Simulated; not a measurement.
# YSe: what the fields show

```xyz
4
Lattice="0.0000 0.0000 3.9375 5.5616 0.0000 0.0000 0.0000 5.5616 0.0000" Properties=species:S:1:pos:R:3 pbc="T T T"
Y     2.7808    0.0000    0.4262
Y     0.0000    2.7808    3.5113
Se    0.0000    0.0000    0.0000
Se    2.7808    2.8608    0.0000
```

Space group Pm; started from the PbO prototype, which need not be the ambient phase; changed on purpose from its base cell (atom 4 (Se) moved 0.08 A along y); not relaxed (largest force 0.6 eV/Å).

Computed with DFT PBE, scalar-relativistic, plane waves, PAW.

The density is the valence pseudo-density of a PAW calculation; it isn't the true density close to the nuclei.

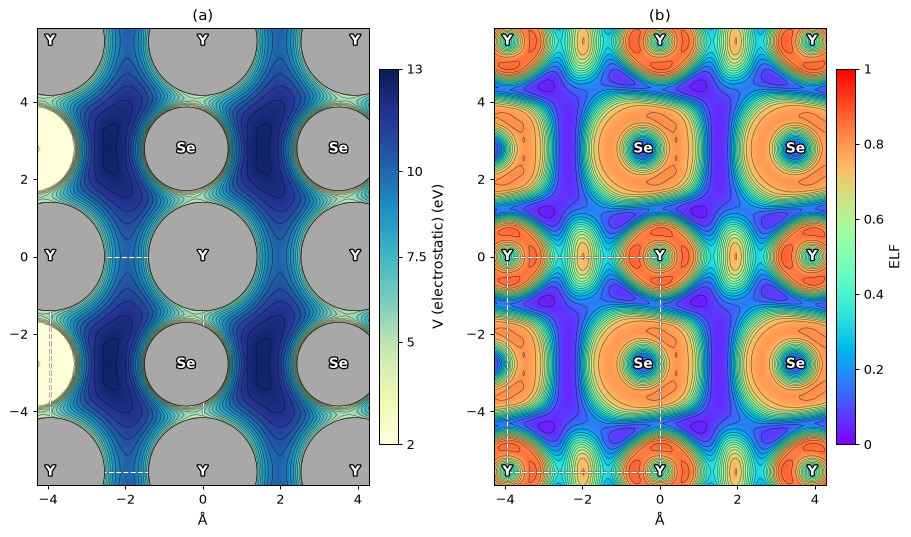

Figure 1. (a) electrostatic potential energy of an electron; (b) ELF on the (001) plane of the conventional cell. Grey discs cover the atomic cores in the potential map.

What does the map show?

- The plane passes through Y and Se nuclei.
- Y–Se (2.81 Å): the ELF is about 0.30 at the midpoint.
- The features right at Y lie inside the PAW spheres, where the map follows smoothed inner orbitals and isn't to be read closely.
- Outside the cores the potential energy rises away from the atoms and is highest about 2.0 Å from the nearest atoms; its zero is arbitrary.

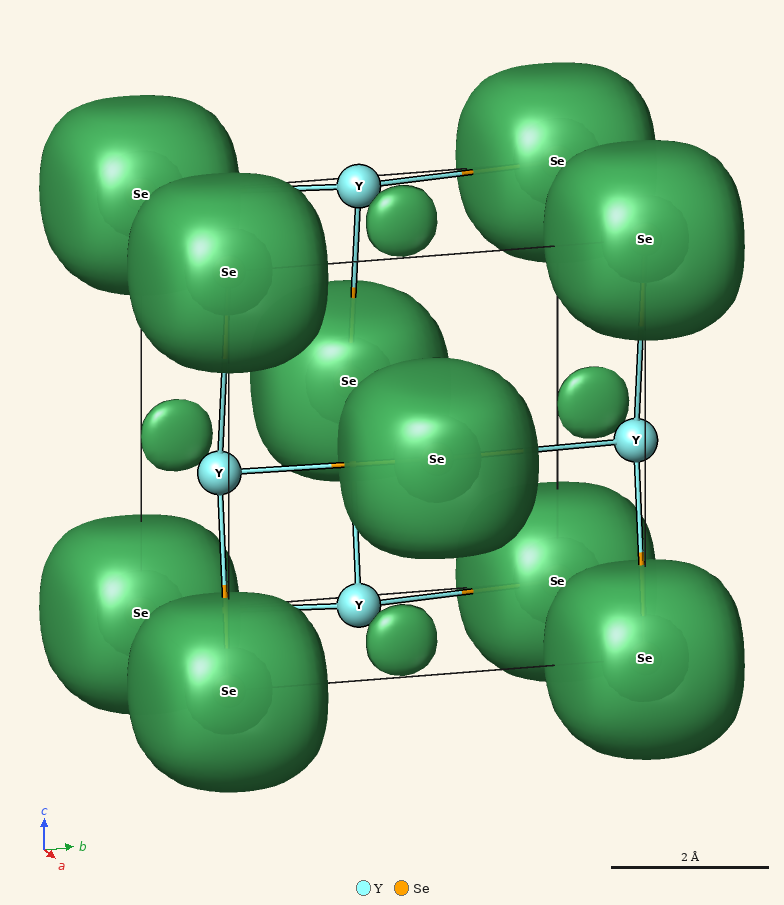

Figure 2. Isosurface of the electron localisation function at 0.65 (green), seen slightly off an axis. Only the valence region is drawn (cores and ρ < 0.01 e/Å³ removed). Sticks mark near contacts.

Where are the electrons localised?

At this value the surface marks out two regions wrapped around Se (the valence shell of each) and two pockets between the atoms, centred on no nucleus (multi-centre or interstitial), counted in one cell of 4 atoms. Any copies at cell faces, edges or corners count once.


Y–Se (2.73 Å): the ELF is about 0.35 at the midpoint.

Does the calculation make it a metal, or give it a gap?

It has no gap at the Fermi level in this calculation.

The PBE single point behind this (4 atoms in its input) needed 27 s (wall time) on 2 threads of Arm Neoverse V2, with a peak memory of 0.62 GiB. The command was `dft run input.yaml --threads 2 --pin off --max-ram 2662MiB --backend cpu --events-out ev --progress --plain --runs-dir out`. The host was shared with other jobs. The program was a development build.
